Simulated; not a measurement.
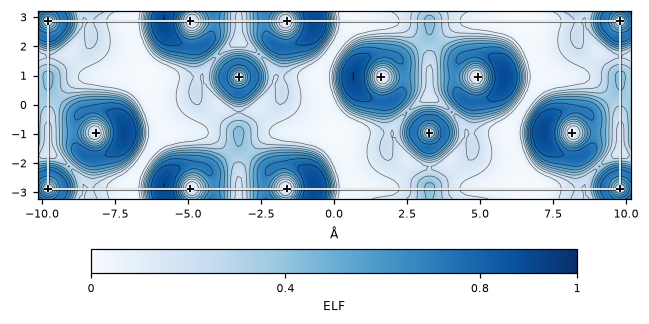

The ELF on a plane through atoms (crosses mark nuclei in the plane).

These are results of an electronic-structure code, DFT, HSE06, plane waves, PAW, not measurements.

Candidates:
A. LiH, a = 2.86 Å, b = 2.86 Å, c = 4.52 Å, α = 90.00°, β = 90.00°, γ = 90.00°. Space group I-4m2; started from the zincblende prototype, which need not be the ambient phase; changed on purpose from its base cell (epitaxial xy strain -5.8%).
B. MoSe2, a = 3.31 Å, b = 3.31 Å, c = 19.60 Å, α = 90.00°, β = 90.00°, γ = 120.00°. Space group R3m; started from the 3R (MoS2) bulk prototype, which need not be the ambient phase; not relaxed (largest force 0.4 eV/Å); computed pressure about −2 GPa in this cell; computed without spin polarisation.
C. GaAs, a = 5.67 Å, b = 5.67 Å, c = 5.67 Å, α = 90.00°, β = 90.00°, γ = 90.00°. Space group F-43m; started from the zincblende prototype, which need not be the ambient phase.

**Which candidate gave the map?**

Candidate B: MoSe2 on the (110) plane of the conventional cell, which holds Mo and Se. Mo–Se (2.53 Å): the ELF is about 0.50 at the midpoint.

Time and hardware: 3 timed runs behind this (HSE06 single point; inputs of 2 to 3 atoms) took 15 to 45 s of wall time each, on 4 threads (processor not recorded). Launch command: `dft run input.yaml --threads 4 --pin off --max-ram 3686MiB --backend cpu --events-out ev --progress --plain --runs-dir out`. The program was a development build.
